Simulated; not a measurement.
## Electronic structure of MoSeS in real space

Input file:

```
crystal:
  lattice:
    - [3.83840423, 0.0, 0.0]
    - [-1.91920212, 3.32415558, 0.0]
    - [0.0, 0.0, 9.77746439]
  atoms:
    - { symbol: Mo, position: [0.0, 0.0, 0.0] }
    - { symbol: Mo, position: [0.0, 0.0, 0.5] }
    - { symbol: Se, position: [0.33333333, 0.66666667, 0.25] }
    - { symbol: Se, position: [0.66666667, 0.33333333, 0.75] }
    - { symbol: S, position: [0.33333333, 0.66666667, 0.75] }
    - { symbol: S, position: [0.66666667, 0.33333333, 0.25] }
kpoints:
  mp_grid: { grid: [6, 6, 2] }
hamiltonian:
  xc: pbesol
scf:
  occupations: { method: fermi_dirac, width: 0.03 }
relax:
  f_tol: 0.01
  cell: {}
  max_steps: 120
output:
  write_density: true
  write_potential: true
  elf: true
  volumetric_format: npy
```

Command:

```sh
dft run input.yaml --threads 2 --pin off --max-ram 2211MiB --backend cpu --events-out ev --progress --plain --runs-dir out
```

Below, planes, directions and counts refer to the conventional cell (a = 4.37 Å, b = 4.37 Å, c = 5.75 Å, α = 90.00°, β = 90.00°, γ = 120.00°).

The fields are those of the run's last geometry, not of the input's.

Space group P6₃/mmc; a cell that goes back to a database of computed crystals (as listed there, or changed since), not necessarily the ambient phase; started from the LiBC-194 prototype, which need not be the ambient phase; computed without spin polarisation.

Theory: DFT, PBEsol, plane waves, PAW.

Core electrons are frozen (PAW), and the valence fields are smoothed inside the atomic spheres.

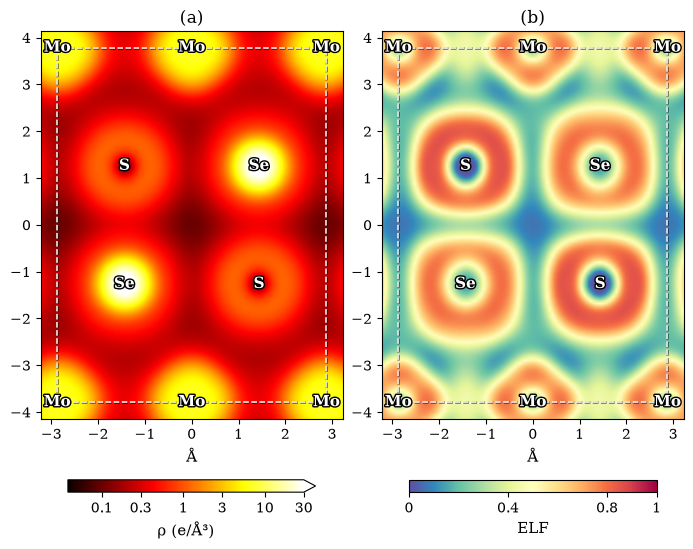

Figure 1. (a) valence electron density; (b) electron localisation function on the (110) plane of the conventional cell.

> Interpret the plot.

The plane passes through Mo, Se and S nuclei.
Se–S (2.52 Å): ρ is about 0.4 e/Å³ halfway; the ELF peaks at about 0.75 in the valence shell of S, 0.7 Å from its nucleus, and drops to about 0.30 between the two atoms.
Mo–S (2.91 Å): ρ is about 0.24 e/Å³ halfway; the ELF peaks at about 0.85 in the valence shell of S, 0.8 Å from its nucleus, and drops to about 0.15 between the two atoms.
Between the atoms the lowest density in this plane is 0.1 e/Å³.
The ELF also peaks beside Se, away from the bonds: lone-pair regions.
The features right at Mo lie inside the PAW spheres, where the map follows smoothed inner orbitals and isn't to be read closely.

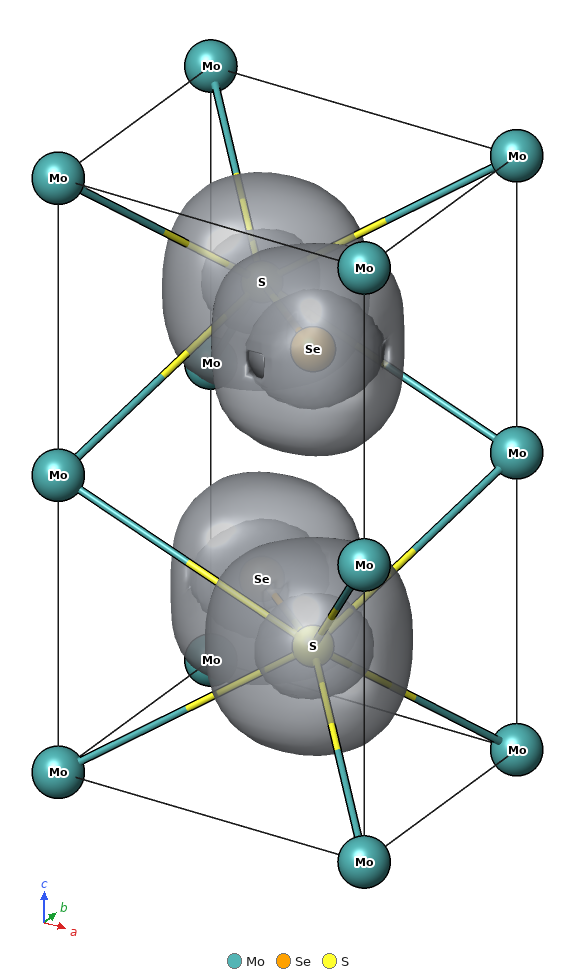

Figure 2. Isosurface of the electron localisation function at 0.7 (grey), seen slightly off an axis. Only the valence region is drawn (cores and ρ < 0.01 e/Å³ removed). Sticks mark near contacts.

> Describe the localisation domains.

The ELF exceeds this value in two regions wrapped around S (the valence shell of each) and two regions wrapped around Se (the valence shell of each), counted in one cell of 6 atoms. Regions shared between cells count once.

The PBEsol relaxation behind this (6 atoms in its input) took 52 s on 2 threads of Arm Neoverse V1, with a peak memory of 0.47 GiB. The host was shared, so the time is rough. The program was a development build.
